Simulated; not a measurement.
**Geometry relaxation of C (part 2 of 4)**

The same run, continued: C (10 atoms in the cell); DFT, PBE, plane waves, PAW, spin-polarised; cutoff 420 eV, 1×1×36 k-mesh, Gaussian smearing of 0.05 eV, collinear spins. Some settings of this run were made unusual or wrong on purpose.

Geometry of the input (Å; fractional positions):
```
18.3000  0.0000  0.0000
0.0000  9.3000  0.0000
0.0000  0.0000  2.4665
C  0.2860  0.5000  0.5000
C  0.4027  0.5000  0.0000
C  0.5195  0.5000  0.5000
C  0.6362  0.5000  0.0000
C  0.7529  0.5000  0.5000
C  0.2471  0.5000  0.0000
C  0.3638  0.5000  0.5000
C  0.4805  0.5000  0.0000
C  0.5973  0.5000  0.5000
C  0.7140  0.5000  0.0000
```

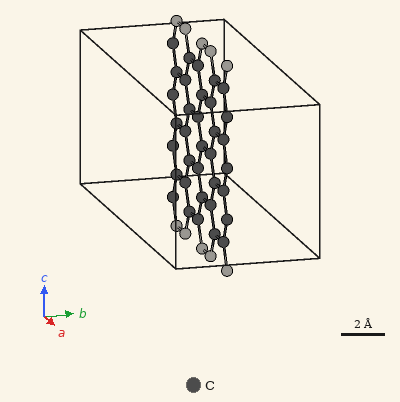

*The geometry at step 4 of the log (ball-and-stick view of the 3 repeat of the cell, with the vacuum cut short, seen slightly off an axis; neighbours outside the cell are drawn fainter).*

### Output, continued
```
SCF iter   1: F=—  HF=-2503.494623 eV  |F-HF|=—  |Δ(HF+E_count)|=         —  Δρ=2.03e-3 (↑1.45e-3 ↓2.03e-3)  dr2=1.35e-2  dr2_m=6.87e-3  M=2.500 μB ∫|m|=2.774 μB  β_m=0.30  ethr=3.27e-5  ⟨swp⟩=2.8  Hψ=5692  notcnv=0
preconditioner: auto → Resta (q_TF=auto, 1.843 Å⁻¹)  ε∞=1.7  [insulator: Δε(μ)=0.281 eV  Ē_g=13.797 eV  σ=0.050 eV  W_gap=1.00  n_scr=42 (ndim 8)  ℏωp=11.4 eV  f_vac=0.712  D(μ)=0.00/eV (n_scr^D=0)  ε∞_Penn≈1.7  vacuum switching on, ρ_ref=1.4e-2 e/Å³]
spin=Collinear: Resta preconditioning applied to the charge; magnetization (m = ρ↑ − ρ↓) channel mixes plain (no charge-response kernel on spin).
SCF iter   2: F=—  HF=-2503.496249 eV  |F-HF|=—  |Δ(HF+E_count)|=   1.63e-3  Δρ=1.40e-3 (↑1.01e-3 ↓1.40e-3)  dr2=4.29e-3  dr2_m=3.59e-3  M=2.500 μB ∫|m|=2.776 μB  β_m=0.52  ethr=3.27e-5  ⟨swp⟩=2.4  Hψ=1859  notcnv=0
SCF iter   3: F=—  HF=-2503.501155 eV  |F-HF|=—  |Δ(HF+E_count)|=   4.91e-3  Δρ=3.78e-4 (↑3.40e-4 ↓3.78e-4)  dr2=1.86e-3  dr2_m=3.69e-4  M=2.500 μB ∫|m|=2.779 μB  β_m=0.48  ethr=1.07e-5  ⟨swp⟩=2.4  Hψ=2179  notcnv=0
SCF iter   4: F=—  HF=-2503.501418 eV  |F-HF|=—  |Δ(HF+E_count)|=   2.63e-4  Δρ=1.38e-4 (↑1.16e-4 ↓1.38e-4)  dr2=7.54e-5  dr2_m=4.97e-5  M=2.500 μB ∫|m|=2.781 μB  β_m=0.50  ethr=4.64e-6  ⟨swp⟩=2.2  Hψ=1688  notcnv=0
SCF iter   5: F=—  HF=-2503.501505 eV  |F-HF|=—  |Δ(HF+E_count)|=   8.74e-5  Δρ=6.11e-5 (↑6.11e-5 ↓4.76e-5)  dr2=5.94e-6  dr2_m=9.62e-6  M=2.500 μB ∫|m|=2.782 μB  β_m=0.62  ethr=1.88e-7  ⟨swp⟩=2.1  Hψ=1894  notcnv=0
SCF iter   6: F=—  HF=-2503.501523 eV  |F-HF|=—  |Δ(HF+E_count)|=   1.74e-5  Δρ=1.93e-5 (↑1.93e-5 ↓1.37e-5)  dr2=1.07e-6  dr2_m=8.36e-7  M=2.500 μB ∫|m|=2.783 μB  β_m=0.68  ethr=1.48e-8  ⟨swp⟩=2.3  Hψ=1999  notcnv=0
SCF iter   7: F=—  HF=-2503.501541 eV  |F-HF|=—  |Δ(HF+E_count)|=   1.83e-5  Δρ=9.19e-6 (↑5.91e-6 ↓9.19e-6)  dr2=5.11e-7  dr2_m=1.69e-7  M=2.500 μB ∫|m|=2.784 μB  β_m=0.66  ethr=2.67e-9  ⟨swp⟩=2.4  Hψ=2182  notcnv=0
SCF iter   8: F=—  HF=-2503.501541 eV  |F-HF|=—  |Δ(HF+E_count)|=   9.84e-8  Δρ=3.14e-6 (↑3.14e-6 ↓2.86e-6)  dr2=1.33e-9  dr2_m=3.43e-8  M=2.500 μB ∫|m|=2.784 μB  β_m=0.83  ethr=1.28e-9  ⟨swp⟩=2.1  Hψ=1856  notcnv=0
SCF iter   9: F=—  HF=-2503.501541 eV  |F-HF|=—  |Δ(HF+E_count)|=   5.94e-8  Δρ=8.05e-7 (↑6.10e-7 ↓8.05e-7)  dr2=1.19e-9  dr2_m=1.65e-9  M=2.500 μB ∫|m|=2.785 μB  β_m=0.90  ethr=3.33e-12  ⟨swp⟩=3.0  Hψ=2732  notcnv=0
SCF iter  10: F=—  HF=-2503.501541 eV  |F-HF|=—  |Δ(HF+E_count)|=   3.21e-9  Δρ=3.44e-7 (↑3.44e-7 ↓2.37e-7)  dr2=1.49e-9  dr2_m=6.09e-11  M=2.500 μB ∫|m|=2.785 μB  β_m=0.72  ethr=2.96e-12  ⟨swp⟩=2.9  Hψ=2454  notcnv=0
SCF iter  11: F=—  HF=-2503.501541 eV  |F-HF|=—  |Δ(HF+E_count)|=  3.56e-10  Δρ=9.04e-8 (↑7.78e-8 ↓9.04e-8)  dr2=1.79e-11  dr2_m=2.31e-11  M=2.500 μB ∫|m|=2.785 μB  β_m=0.83  ethr=2.96e-12  ⟨swp⟩=2.0  Hψ=1914  notcnv=0
SCF iter  12: F=—  HF=-2503.501541 eV  |F-HF|=—  |Δ(HF+E_count)|=  3.09e-11  Δρ=3.58e-8 (↑2.99e-8 ↓3.58e-8)  dr2=1.52e-11  dr2_m=2.71e-12  M=2.500 μB ∫|m|=2.785 μB  β_m=0.81  ethr=4.48e-14 (applied; sched 1.00e-12)  ⟨swp⟩=2.2  Hψ=2018  notcnv=0
SCF iter  13: F=—  HF=-2503.501541 eV  |F-HF|=—  |Δ(HF+E_count)|=  7.28e-12  Δρ=2.39e-8 (↑2.39e-8 ↓1.99e-8)  dr2=2.44e-11  dr2_m=7.25e-13  M=2.500 μB ∫|m|=2.785 μB  β_m=0.62  ethr=3.79e-14 (applied; sched 1.00e-12)  ⟨swp⟩=2.4  Hψ=2089  notcnv=0
SCF iter  14: F=—  HF=-2503.501541 eV  |F-HF|=—  |Δ(HF+E_count)|=  2.73e-12  Δρ=9.81e-9 (↑9.81e-9 ↓7.24e-9)  dr2=1.18e-12  dr2_m=2.16e-13  M=2.500 μB ∫|m|=2.785 μB  β_m=0.72  ethr=6.10e-14 (applied; sched 1.00e-12)  ⟨swp⟩=2.0  Hψ=1425  notcnv=0
SCF iter  15: F=—  HF=-2503.501541 eV  |F-HF|=—  |Δ(HF+E_count)|=  1.82e-12  Δρ=2.99e-9 (↑2.99e-9 ↓2.66e-9)  dr2=5.77e-14  dr2_m=2.43e-14  M=2.500 μB ∫|m|=2.785 μB  β_m=0.76  ethr=2.95e-15 (applied; sched 1.00e-12)  ⟨swp⟩=2.2  Hψ=1991  notcnv=0
SCF iter  16: F=—  HF=-2503.501541 eV  |F-HF|=—  |Δ(HF+E_count)|=  9.09e-13  Δρ=8.16e-10 (↑8.16e-10 ↓5.96e-10)  dr2=9.43e-16  dr2_m=1.77e-15  M=2.500 μB ∫|m|=2.785 μB  β_m=0.86  ethr=1.44e-16 (applied; sched 1.00e-12)  ⟨swp⟩=2.0  Hψ=2151  notcnv=0
SCF iter  17: F=—  HF=-2503.501541 eV  |F-HF|=—  |Δ(HF+E_count)|=    0.00e0  Δρ=1.32e-10 (↑1.04e-10 ↓1.32e-10)  dr2=1.42e-16  dr2_m=3.02e-17  M=2.500 μB ∫|m|=2.785 μB  β_m=0.83  ethr=2.36e-18 (applied; sched 1.00e-12)  ⟨swp⟩=3.7  Hψ=2728  notcnv=0
SCF iter  18: F=—  HF=-2503.501541 eV  |F-HF|=—  |Δ(HF+E_count)|=    0.00e0  Δρ=5.43e-11 (↑5.43e-11 ↓4.54e-11)  dr2=6.39e-17  dr2_m=2.29e-18  M=2.500 μB ∫|m|=2.785 μB  β_m=0.70  ethr=9.19e-19 (applied; sched 1.00e-12)  ⟨swp⟩=2.3  Hψ=1951  notcnv=0
SCF iter  19: F=—  HF=-2503.501541 eV  |F-HF|=—  |Δ(HF+E_count)|=  1.36e-12  Δρ=1.92e-11 (↑1.92e-11 ↓1.47e-11)  dr2=2.12e-18  dr2_m=6.34e-19  M=2.500 μB ∫|m|=2.785 μB  β_m=0.67  ethr=9.19e-19 (applied; sched 1.00e-12)  ⟨swp⟩=1.0  Hψ=1216  notcnv=0
SCF iter  20: F=—  HF=-2503.501541 eV  |F-HF|=—  |Δ(HF+E_count)|=  4.55e-13  Δρ=6.17e-12 (↑5.85e-12 ↓6.17e-12)  dr2=2.44e-19  dr2_m=7.92e-20  M=2.500 μB ∫|m|=2.785 μB  β_m=0.68  ethr=9.19e-19 (applied; sched 1.00e-12)  ⟨swp⟩=1.0  Hψ=1216  notcnv=0
SCF iter  21: F=—  HF=-2503.501541 eV  |F-HF|=—  |Δ(HF+E_count)|=   7.83e-9  Δρ=4.53e-9 (↑4.94e-10 ↓4.53e-9)  dr2=4.67e-14  dr2_m=1.93e-14  M=2.500 μB ∫|m|=2.785 μB  β_m=0.68  ethr=9.19e-19 (applied; sched 1.00e-12)  ⟨swp⟩=6.8  Hψ=6507  notcnv=0  defer=1
SCF iter  22: F=—  HF=-2503.501541 eV  |F-HF|=—  |Δ(HF+E_count)|=  4.55e-13  Δρ=4.53e-9 (↑4.94e-10 ↓4.53e-9)  dr2=4.67e-14  dr2_m=1.93e-14  M=2.500 μB ∫|m|=2.785 μB  β_m=0.43  ethr=1.17e-16 (applied; sched 1.00e-12)  ⟨swp⟩=1.0  Hψ=1210  notcnv=0  defer=1
SCF iter  23: F=—  HF=-2503.501541 eV  |F-HF|=—  |Δ(HF+E_count)|=  4.55e-13  Δρ=4.53e-9 (↑4.94e-10 ↓4.53e-9)  dr2=4.67e-14  dr2_m=1.93e-14  M=2.500 μB ∫|m|=2.785 μB  β_m=0.24  ethr=1.17e-16 (applied; sched 1.00e-12)  ⟨swp⟩=1.0  Hψ=1210  notcnv=0  defer=1
SCF iter  24: F=—  HF=-2503.501541 eV  |F-HF|=—  |Δ(HF+E_count)|=  4.55e-13  Δρ=4.53e-9 (↑4.94e-10 ↓4.53e-9)  dr2=4.67e-14  dr2_m=1.93e-14  M=2.500 μB ∫|m|=2.785 μB  β_m=0.13  ethr=1.17e-16 (applied; sched 1.00e-12)  ⟨swp⟩=1.0  Hψ=1210  notcnv=0  defer=1
SCF iter  25: F=—  HF=-2503.501541 eV  |F-HF|=—  |Δ(HF+E_count)|=  4.55e-13  Δρ=4.53e-9 (↑4.95e-10 ↓4.53e-9)  dr2=4.67e-14  dr2_m=1.92e-14  M=2.500 μB ∫|m|=2.785 μB  β_m=0.07  ethr=1.17e-16 (applied; sched 1.00e-12)  ⟨swp⟩=1.0  Hψ=1210  notcnv=0  defer=1
SCF iter  26: F=—  HF=-2503.501541 eV  |F-HF|=—  |Δ(HF+E_count)|=  1.82e-12  Δρ=4.53e-9 (↑4.95e-10 ↓4.53e-9)  dr2=4.67e-14  dr2_m=1.93e-14  M=2.500 μB ∫|m|=2.785 μB  β_m=0.03  ethr=1.17e-16 (applied; sched 1.00e-12)  ⟨swp⟩=1.0  Hψ=1210  notcnv=0  defer=1
SCF iter  27: F=—  HF=-2503.501541 eV  |F-HF|=—  |Δ(HF+E_count)|=  2.27e-12  Δρ=4.53e-9 (↑4.95e-10 ↓4.53e-9)  dr2=4.67e-14  dr2_m=1.93e-14  M=2.500 μB ∫|m|=2.785 μB  β_m=0.02  ethr=1.17e-16 (applied; sched 1.00e-12)  ⟨swp⟩=1.0  Hψ=1210  notcnv=0  defer=1
SCF iter  28: F=—  HF=-2503.501541 eV  |F-HF|=—  |Δ(HF+E_count)|=  9.09e-13  Δρ=4.53e-9 (↑4.95e-10 ↓4.53e-9)  dr2=4.67e-14  dr2_m=1.93e-14  M=2.500 μB ∫|m|=2.785 μB  β_m=0.01  ethr=1.17e-16 (applied; sched 1.00e-12)  ⟨swp⟩=1.0  Hψ=1210  notcnv=0  defer=1
SCF iter  29: F=—  HF=-2503.501541 eV  |F-HF|=—  |Δ(HF+E_count)|=  2.27e-12  Δρ=3.89e-9 (↑1.74e-9 ↓3.89e-9)  dr2=3.64e-14  dr2_m=1.65e-14  M=2.500 μB ∫|m|=2.785 μB  β_m=0.02  ethr=1.17e-16 (applied; sched 1.00e-12)  ⟨swp⟩=2.2  Hψ=1893  notcnv=0  defer=1
SCF iter  30: F=—  HF=-2503.501541 eV  |F-HF|=—  |Δ(HF+E_count)|=  1.36e-12  Δρ=3.90e-9 (↑1.38e-9 ↓3.90e-9)  dr2=3.48e-14  dr2_m=1.53e-14  M=2.500 μB ∫|m|=2.785 μB  β_m=0.47  ethr=9.10e-17 (applied; sched 1.00e-12)  ⟨swp⟩=1.0  Hψ=1210  notcnv=0  defer=1
SCF iter  31: F=—  HF=-2503.501541 eV  |F-HF|=—  |Δ(HF+E_count)|=    0.00e0  Δρ=1.09e-9 (↑4.72e-10 ↓1.09e-9)  dr2=7.80e-15  dr2_m=1.37e-15  M=2.500 μB ∫|m|=2.785 μB  β_m=0.42  ethr=8.69e-17 (applied; sched 1.00e-12)  ⟨swp⟩=3.0  Hψ=2452  notcnv=0  defer=1
SCF iter  32: F=—  HF=-2503.501541 eV  |F-HF|=—  |Δ(HF+E_count)|=  2.27e-12  Δρ=3.26e-10 (↑3.26e-10 ↓3.14e-10)  dr2=6.33e-16  dr2_m=2.85e-16  M=2.500 μB ∫|m|=2.785 μB  β_m=0.43  ethr=1.95e-17 (applied; sched 1.00e-12)  ⟨swp⟩=2.7  Hψ=2040  notcnv=0  defer=1
SCF iter  33: F=—  HF=-2503.501541 eV  |F-HF|=—  |Δ(HF+E_count)|=  2.73e-12  Δρ=1.77e-10 (↑1.77e-10 ↓1.67e-10)  dr2=7.54e-17  dr2_m=9.01e-17  M=2.500 μB ∫|m|=2.785 μB  β_m=0.54  ethr=1.58e-18 (applied; sched 1.00e-12)  ⟨swp⟩=2.3  Hψ=1863  notcnv=0  defer=1
SCF iter  34: F=—  HF=-2503.501541 eV  |F-HF|=—  |Δ(HF+E_count)|=  4.55e-13  Δρ=7.97e-11 (↑6.62e-11 ↓7.97e-11)  dr2=2.61e-17  dr2_m=1.71e-17  M=2.500 μB ∫|m|=2.785 μB  β_m=0.54  ethr=9.19e-19 (applied; sched 1.00e-12)  ⟨swp⟩=2.5  Hψ=1988  notcnv=0  defer=1
SCF iter  35: F=—  HF=-2503.501541 eV  |F-HF|=—  |Δ(HF+E_count)|=  9.09e-13  Δρ=3.35e-11 (↑3.19e-11 ↓3.35e-11)  dr2=2.41e-19  dr2_m=3.94e-18  M=2.500 μB ∫|m|=2.785 μB  β_m=0.77  ethr=9.19e-19 (applied; sched 1.00e-12)  ⟨swp⟩=1.3  Hψ=1231  notcnv=0  defer=1
SCF iter  36: F=—  HF=-2503.501541 eV  |F-HF|=—  |Δ(HF+E_count)|=  4.55e-13  Δρ=1.11e-11 (↑1.11e-11 ↓9.60e-12)  dr2=8.51e-19  dr2_m=2.51e-19  M=2.500 μB ∫|m|=2.785 μB  β_m=0.73  ethr=9.19e-19 (applied; sched 1.00e-12)  ⟨swp⟩=1.2  Hψ=1224  notcnv=0  defer=1
SCF iter  37: F=—  HF=-2503.501541 eV  |F-HF|=—  |Δ(HF+E_count)|=  4.55e-13  Δρ=4.18e-12 (↑3.68e-12 ↓4.18e-12)  dr2=2.46e-19  dr2_m=2.31e-20  M=2.500 μB ∫|m|=2.785 μB  β_m=0.67  ethr=9.19e-19 (applied; sched 1.00e-12)  ⟨swp⟩=1.0  Hψ=1210  notcnv=0  defer=1
SCF iter  38: F=—  HF=-2503.501541 eV  |F-HF|=—  |Δ(HF+E_count)|=  1.82e-12  Δρ=1.84e-12 (↑1.84e-12 ↓1.68e-12)  dr2=1.57e-20  dr2_m=6.57e-21  M=2.500 μB ∫|m|=2.785 μB  β_m=0.71  ethr=9.19e-19 (applied; sched 1.00e-12)  ⟨swp⟩=1.0  Hψ=1210  notcnv=0  defer=1
SCF iter  39: F=-2503.501541 eV  HF=-2503.501541 eV  |F-HF|=3.64e-12  |Δ(HF+E_count)|=  4.55e-13  Δρ=6.41e-13 (↑6.41e-13 ↓6.32e-13)  dr2=4.12e-21  dr2_m=5.36e-22  M=2.500 μB ∫|m|=2.785 μB  ethr=1.00e-12  ⟨swp⟩=1.3  Hψ=1397  notcnv=0
the search or the solves at the SCF's close seem to have found levels that the self-consistency loop had missed (the run counts 1). By its estimate they hold under 1e-12 electrons; where the run keeps them, the occupations were computed again with them
SCF 2 converged in 39 iterations: F = -2503.501541 eV  dr2 = 4.12e-21
[... from here on the iterations of each SCF are left out, up to the last one ...]
relax step   2: F+E_penalty+E_count = -2503.50154108 eV  Δ(F+E_penalty+E_count) = -1.990e-1 eV  max|allowed force component| = 1.745e0 eV/Å  Δτ_max = 0.0419 Å  P = -0.234 GPa  Ω = 421.434 Å³  energy of the carried Pulay correction = -1.153e-3 eV  fix = [a, b, alpha, beta, gamma]  reactions: a +0.112, b -0.018 GPa  (39 SCF iters, accepted)
[... from here on the SCF iterations and repeated set-up lines of each step are left out, up to the last step ...]
SCF 3 converged in 34 iterations: F = -2503.553270 eV  dr2 = 2.02e-21
relax step   3: F+E_penalty+E_count = -2503.55326951 eV  Δ(F+E_penalty+E_count) = -5.173e-2 eV  max|allowed force component| = 3.880e-1 eV/Å  Δτ_max = 0.0440 Å  P = +0.208 GPa  Ω = 418.961 Å³  energy of the carried Pulay correction = +5.741e-4 eV  fix = [a, b, alpha, beta, gamma]  reactions: a -0.612, b -0.015 GPa  (34 SCF iters, accepted)
SCF 4 converged in 39 iterations: F = -2503.566278 eV  dr2 = 5.45e-21
relax step   4: F+E_penalty+E_count = -2503.56627782 eV  Δ(F+E_penalty+E_count) = -1.301e-2 eV  max|allowed force component| = 8.068e-2 eV/Å  Δτ_max = 0.0242 Å  P = -0.054 GPa  Ω = 421.692 Å³  energy of the carried Pulay correction = -1.332e-3 eV  fix = [a, b, alpha, beta, gamma]  reactions: a +0.061, b -0.019 GPa  (39 SCF iters, accepted)
SCF 5 converged in 37 iterations: F = -2503.567224 eV  dr2 = 3.89e-21
relax step   5: F+E_penalty+E_count = -2503.56722398 eV  Δ(F+E_penalty+E_count) = -9.462e-4 eV  max|allowed force component| = 9.987e-3 eV/Å  Δτ_max = 0.0038 Å  P = -0.004 GPa  Ω = 421.211 Å³  energy of the carried Pulay correction = -9.976e-4 eV  fix = [a, b, alpha, beta, gamma]  reactions: a +0.000, b -0.018 GPa  (37 SCF iters, accepted)
Initial wavefunctions: pseudopotential atomic-orbital guess (no wavefunctions were taken with the density)
iter 1 solved again at ethr=4.00e-7 eV; its pass at ethr=3.10e-3 eV (dr2=1.60e-4 eV) is discarded
```
